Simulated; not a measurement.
**Run report: SiC, band-structure calculation (part 2 of 2)**

The same run, continued: SiC (R3m, 2 atoms in the cell); DFT, HSE06, plane waves, PAW, no spin polarisation; cutoff 420 eV, 8×8×8 k-mesh, fixed occupations. The structure was built on a prototype by a generator. The geometry comes from this level: r2SCAN (a point of a series of strains). It belongs to a series of runs on one base structure; here: epitaxial_111 strain -4.0%.

Geometry of the input (Å; fractional positions):
```
0.0697  2.1607  2.1607
2.1607  0.0697  2.1607
2.1607  2.1607  0.0697
Si 0.0017  0.0017  0.0017
C  0.2483  0.2483  0.2483
```

## Output, continued
```
--- Per-component energies (eV) ---
  E_band       = 25.128722
  E_kinetic    = 139.981046
  E_local      = -98.888626  (includes V_loc(G=0)·N_el)
  E_nonlocal   = 51.678977
  E_hartree    = 31.467901
  E_xc         = -86.804042
  E_vxc        = -89.734231  (∫ρ·V_xc dr)
  E_exx        = -15.558327  (= α·E_x^exact, valence–valence)
  E_paw        = -617.474618  (= ΣΔE_a)
  E_vpaw       = -9.727525  (= ΣTr[D̂ρ^β])
  E_aug_tail   = 0.000014  (compensation charges beyond the density's cutoff)
  E_ewald      = -291.987988
  E_core_change = -0.076335  (= ΣΔE_core)
  E_smearing   = -0.000000  (= −TS)
  E_closure    = -0.000000  (closes the sum)
  Σ components = -887.661998   (vs F -887.661998, Δ=0.00e0)
--- Forces (eV/Å), atoms counted from 1 ---
  atom   1  Si     0.01172372     0.01172372     0.01172372
  atom   2  C     -0.01173553    -0.01173553    -0.01173553
  max |Σ_I F_I| component: 1.18e-5 eV/Å
--- Stress (GPa, compression-positive) ---
       18.448394      -9.654745      -9.654745
       -9.654745      18.448394      -9.654745
       -9.654745      -9.654745      18.448394
  P = ⅓ Tr σ = 18.4484 GPa (184.484 kbar)
--- Band table (eV; the first three rows and the last of 65) ---
  k-point 0: bands = ["-7.7870", "9.4317", "10.0268", "10.0268", "17.2749", "19.2430", "19.4232", "19.4232"]
  k-point 1: bands = ["-7.4278", "8.3397", "9.3038", "9.7740", "17.5366", "19.2221", "19.7983", "20.3076"]
  k-point 2: bands = ["-6.3741", "5.1486", "8.8650", "9.2592", "17.3781", "19.1922", "19.8153", "21.5880"]
  k-point 64: bands = ["-4.0166", "-0.1501", "9.0244", "9.0244", "17.9594", "19.1542", "19.1542", "22.0615"]
```

## File bands.tsv
```
# k_distance	band_0	band_1	band_2	band_3	band_4	band_5	band_6	band_7
# fermi_ev = 10.026797
# lock_threshold_ev = 1e-6
# [0, 0, 0] at k_distance = 0.000000
# [-0.5, -0.5, 0] at k_distance = 1.479005
# [-0.375, -0.375, 0.25] at k_distance = 1.993477
# [-0.375, 0, 0.375] at k_distance = 2.903997
# [0, 0, 0.5] at k_distance = 3.814517
# [-0.5, -0.25, 0.25] at k_distance = 4.843460
# [0, 0.5, 0.5] at k_distance = 6.475732
# levels_relative_to = fermi_ev
# free_energy_ev = -887.661998
# largest_residual_norms_ev = 4.644e-4 4.580e-4 3.977e-4 3.163e-4 5.482e-4 7.412e-4 4.964e-4 5.771e-4
0.000000	-17.813829	-0.595109	0.000000	0.000000	7.248106	9.216229	9.396428	9.396428
1.479005	-12.017982	-8.985238	-4.150659	-3.514139	1.912394	5.541158	16.382519	16.526007
1.993477	-12.109214	-8.350678	-6.696383	-2.862216	4.243141	8.967249	14.016217	14.604400
2.903997	-11.906608	-8.278085	-6.531654	-3.420563	3.669760	9.728779	13.691798	14.757068
3.814517	-13.529224	-9.929797	-1.610221	-1.343981	6.837787	8.221202	8.747930	11.687522
4.843460	-11.746680	-7.960371	-6.019883	-5.536424	6.201941	10.756282	11.519722	12.127639
6.475732	-12.017982	-8.985238	-4.150659	-3.514139	1.912394	5.541158	16.382519	16.526007
```

## File rho_z.tsv
```
# z_ang	rho[e/angstrom^3]
# format = dft-planar-average/11
# lattice	0.069749470	2.160679721	2.160679721
# lattice	2.160679721	0.069749470	2.160679721
# lattice	2.160679721	2.160679721	0.069749470
# sites	2
# site	14	0.007678397	0.007678397	0.007678397
# site	6	1.090098831	1.090098831	1.090098831
0.000000	4.440746e-1
0.127352	5.135885e-1
0.254705	5.781948e-1
0.382057	6.285417e-1
0.509410	6.569610e-1
0.636762	6.603248e-1
0.764115	6.411746e-1
0.891467	6.055026e-1
1.018820	5.591265e-1
1.146172	5.061867e-1
1.273524	4.502981e-1
1.400877	3.956772e-1
1.528229	3.465510e-1
1.655582	3.059356e-1
1.782934	2.751165e-1
1.910287	2.537672e-1
2.037639	2.404413e-1
2.164991	2.335328e-1
2.292344	2.324273e-1
2.419696	2.382014e-1
2.547049	2.534100e-1
2.674401	2.809852e-1
2.801754	3.227762e-1
2.929106	3.783082e-1
```

## File v_z.tsv
```
# z_ang	v_es[eV]	v_tot[eV]
# format = dft-planar-average/11
# xc	hse06
# density_cutoff_ev	1680
# datasets	Si=:simpson_from_first_knot:soft:fock:shift=0	C=:simpson_from_first_knot:soft:fock:shift=0
# lattice	0.069749470	2.160679721	2.160679721
# lattice	2.160679721	0.069749470	2.160679721
# lattice	2.160679721	2.160679721	0.069749470
# sites	2
# site	14	0.007678397	0.007678397	0.007678397
# site	6	1.090098831	1.090098831	1.090098831
0.000000	-4.231457e0	-1.504546e1
0.127352	-5.158698e0	-1.626134e1
0.254705	-5.850313e0	-1.711549e1
0.382057	-6.126807e0	-1.742714e1
0.509410	-5.849302e0	-1.704929e1
0.636762	-4.907243e0	-1.588338e1
0.764115	-3.245795e0	-1.393818e1
0.891467	-9.882265e-1	-1.140370e1
1.018820	1.556375e0	-8.570965e0
1.146172	4.094056e0	-5.686302e0
1.273524	6.488681e0	-2.910072e0
1.400877	8.561024e0	-4.647321e-1
1.528229	1.003360e1	1.352143e0
1.655582	1.075210e1	2.348820e0
1.782934	1.080379e1	2.597902e0
1.910287	1.034978e1	2.276419e0
2.037639	9.388435e0	1.360355e0
2.164991	7.860949e0	-2.191915e-1
2.292344	5.878835e0	-2.324487e0
2.419696	3.701199e0	-4.740667e0
2.547049	1.573851e0	-7.282547e0
2.674401	-3.343896e-1	-9.719514e0
2.801754	-1.927352e0	-1.184707e1
2.929106	-3.184801e0	-1.359283e1
```

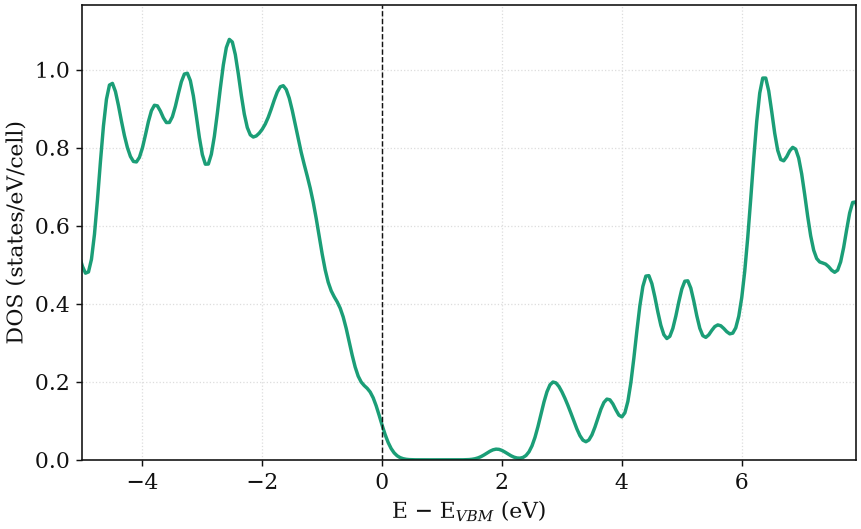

Density of states (the curve is built from the levels of the k mesh with Gaussians 0.4 eV wide, which also blur the band edges), with energies from the valence-band top. There is a gap of 1.91 eV on the k-point mesh. Small ripples come from the finite k-point mesh.

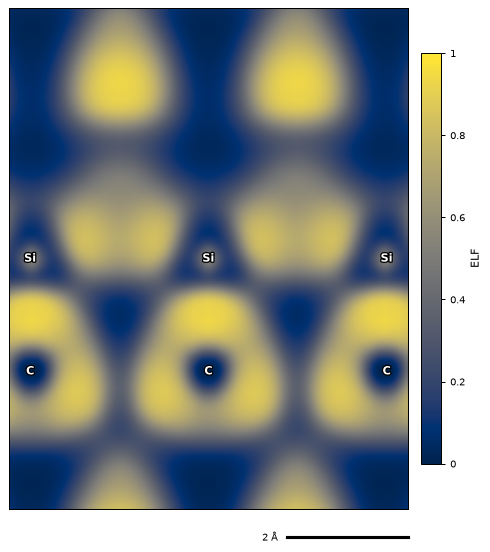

ELF on the (100) plane of the conventional cell. The section cuts through Si and C sites. Si–C (1.87 Å): the ELF peaks at about 0.95 between the atoms (a covalent bond). The fields are those of the smooth PAW valence density.

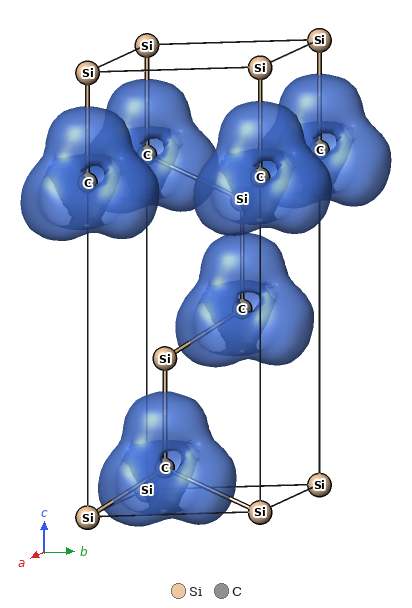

Isosurface of the ELF at 0.7 (blue), seen slightly off an axis. Only the valence region is drawn (cores and ρ < 0.01 e/Å³ removed). Sticks mark near contacts. The outline is the cell set on symmetry axes. Values along some short contacts: Si–C (1.87 Å): the ELF peaks at about 0.95 between the atoms (a shared electron pair).

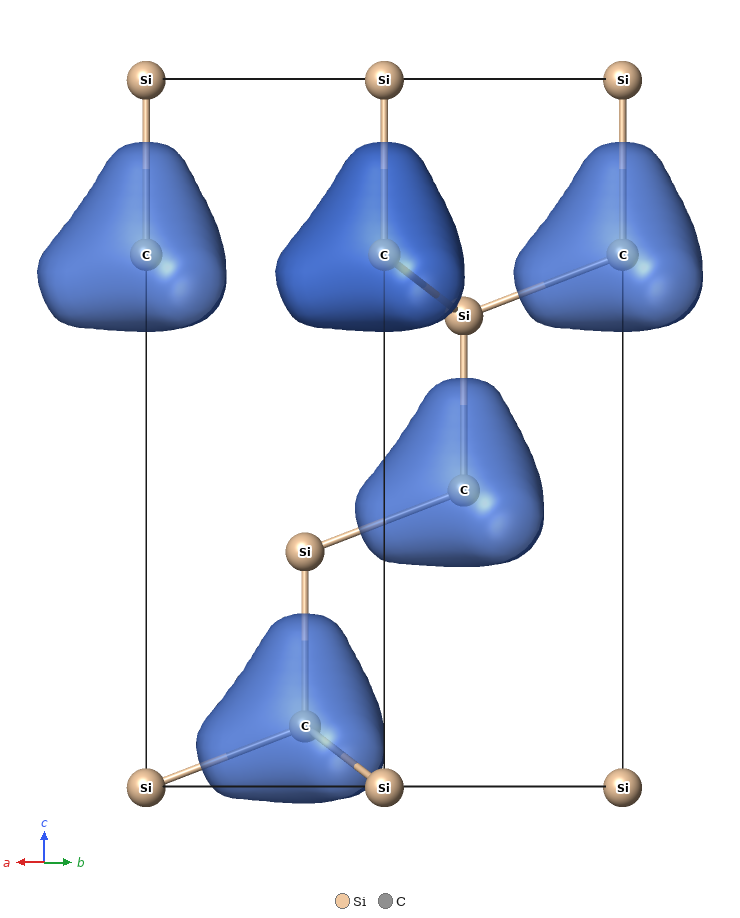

Isosurface of the valence electron density at 0.6 e/Å³ (blue), seen along [110]. Sticks mark near contacts. The outline is the cell set on symmetry axes. At this value the density breaks into separate islands; it holds about 50 % of the electrons treated as valence. On the grid the lowest density along these lines, outside the cores, is 0.78 e/Å³ (Si–C, 1.83 Å) and 0.71 e/Å³ (Si–C, 1.87 Å).

Timing: the HSE06 single point behind this (2 atoms in its input) took 35 s of wall time on 2 threads of Arm Neoverse V1. Launch command: `dft run input.yaml --threads 2 --pin off --max-ram 2211MiB --backend cpu --events-out ev --progress --plain --runs-dir out`. The host was shared, so the time is rough. The program was a development build.
